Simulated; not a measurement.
GaAs

```
CELL_PARAMETERS angstrom
3.87456 0.00000 0.00000
0.00000 6.91849 0.00000
0.00000 0.00000 6.58457
ATOMIC_POSITIONS crystal
Ga 0.00000 0.33281 0.00166
Ga 0.50000 0.83281 0.00166
Ga 0.50000 0.16719 0.50166
Ga 0.00000 0.66719 0.50166
As 0.00000 0.33710 0.37334
As 0.50000 0.83710 0.37334
As 0.50000 0.16290 0.87334
As 0.00000 0.66290 0.87334
```

Space group Cmc2₁; started from the wurtzite prototype, which need not be the ambient phase; changed on purpose from its base cell (uniaxial x strain -3.0%); computed pressure about 2 GPa in this cell.

These are results of DFT, r2SCAN, plane waves, PAW, not measurements.

> Predict the valence pseudo-density and electron localisation function between the atoms.

Ga–As (2.45 Å): ρ at the midpoint is about 0.48 e/Å³; the ELF peaks at about 0.80 between the atoms; a shared electron pair.

> Metal or insulator at this level of theory?

It is gapped, with a Kohn–Sham gap of 1.00 eV at the computed k-points, an upper bound to the gap of this method.

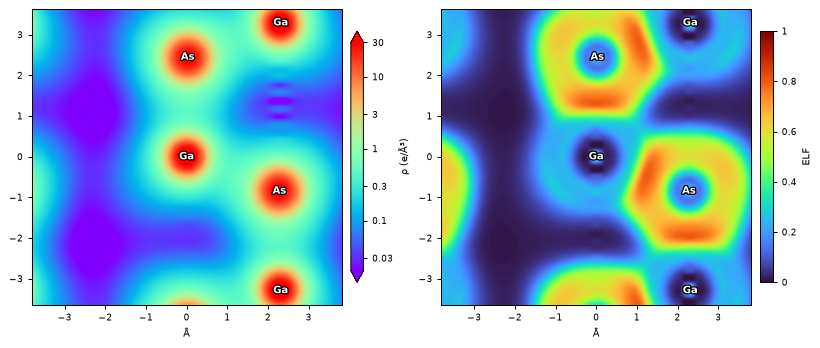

Computed valence pseudo-density and electron localisation function on the (100) plane of the conventional cell, in this order. 

In a PAW calculation such maps are meaningful between the atoms, not at the nuclei.

Cost: the r2SCAN single point behind this (4 atoms in its input) took 44 s of wall time on 2 threads of Intel Xeon Platinum 8259CL (Skylake/Cascade Lake), with a peak memory of 0.78 GiB. Launch command: `dft run input.yaml --threads 2 --pin off --max-ram 2211MiB --backend cpu --events-out ev --progress --plain --runs-dir out`. The host was shared with other jobs. The program was a development build.
